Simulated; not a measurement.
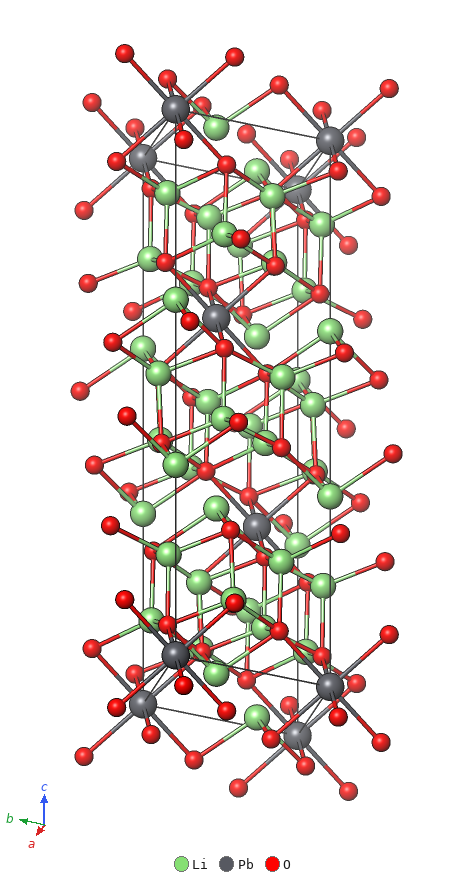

The image is a ball-and-stick drawing of a crystal, viewed from a general direction. The lines enclose the conventional unit cell; boundary atoms appear with their images. Some atoms of the next cells are drawn as well.

The cell is given by a = 5.54 Å, b = 5.54 Å, c = 15.63 Å, α = 90.00°, β = 90.00°, γ = 120.00°.

Treated as bonds: Li–O up to 2.36 Å, O–Pb up to 2.76 Å (cut-off distances).

The composition is Li₈PbO₆.

Q: What are the crystal system and the lattice centring?

A: Rhombohedral (trigonal R) lattice; the crystal system is trigonal.

Q: Describe the environment of the O atoms.

A: Each O has five Li and one Pb (about 1.9 to 2.1 Å to Li, 2.2 Å to Pb).

Q: To which atoms is each Pb bonded?

A: Six O in an octahedral arrangement at about 2.2 Å.

Q: What is the topology of the bonding, in broad terms?

A: With all bonds counted the structure is a three-dimensional framework. Leaving out the bonds to Li, what remains is separate PbO6 groups.

The structure comes from a structure as deposited in the Crystallography Open Database. Earlier steps of the study may have refined or changed the cell and positions. It went into a calculation with the program.

The run behind this (15 atoms in its input) needed 24 s on one thread of Intel Xeon Platinum 8488C (Sapphire Rapids). Command: `dft run input.yaml --threads 1 --pin off --max-ram 2560MiB --backend cpu --events-out ev --progress --plain --runs-dir out`. The host was shared, so the time is rough. The program was a development build.
